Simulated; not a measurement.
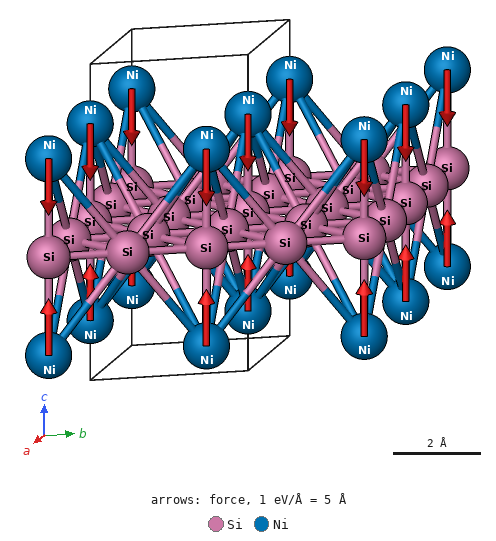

Starting geometry of a crystal of Si2Ni (a generated structure, set up in P6/mmm) (coarse preliminary run) with the computed forces as red arrows. Style: ball-and-stick. Shown: the cell of the calculation, repeated 2 × 2 × 1 with one cell outlined, slightly off an axis.

All numbers below come from DFT PBE, scalar-relativistic, plane waves, PAW. Set-up: plane-wave cutoff 420 eV; k-point mesh 6 × 6 × 4; occupations gaussian; smearing width 0.1 eV; collinear spin; cell and atoms relaxed; force threshold 0.04 eV/Å; at most 70 steps.

**What follows when this structure is relaxed?**

It isn't relaxed: the largest force vector, on Ni atoms, is 0.27 eV/Å. The final displacements have little in common with the starting forces (cosine between the two patterns −0.03). The energy falls by 4284 meV per atom in 28 accepted moves (31 points after the start). The largest force component goes from 0.27 to 0.018 eV/Å. The pressure goes from 113.84 to 0.01 GPa. The line search rejected the trial step at point 17 of the run, counted from 0. The SCF was repeated twice at an unchanged geometry on a basis and grid sized afresh for the cell, which shifted the energy by 81.1 meV per atom at most. A Ni atom moves most relative to the cell: 1.72 Å along +c. Largest moves by element: Ni 1.72 Å, Si 1.64 Å. Cell: a = b 3.762 → 4.661 Å (+23.9 %), c 7.456 → 6.556 Å (−12.1 %). Volume +35.0 %. Among the contacts that change: Ni–Si 2.985 → 5.875 Å, Ni–Si 5.472 → 2.605 Å, Si–Si 1.881 → 4.022 Å, Ni–Ni 2.822 → 2.327 Å. New near contacts form: Ni–Ni (2.82 → 2.33 Å). Near contacts open: Si–Si (1.88 → 4.02 Å). The space group stays P6/mmm (No. 191). The program noted that the starting moments weren't kept. The run may lie on a higher electronic state than the lowest, so the end point isn't shown to be the ground-state structure. The run took 27 min on 1 thread of Intel(R) Xeon(R) Processor @ 2.50GHz (Skylake/Cascade Lake), with other jobs on the host, peak memory 0.48 GiB.
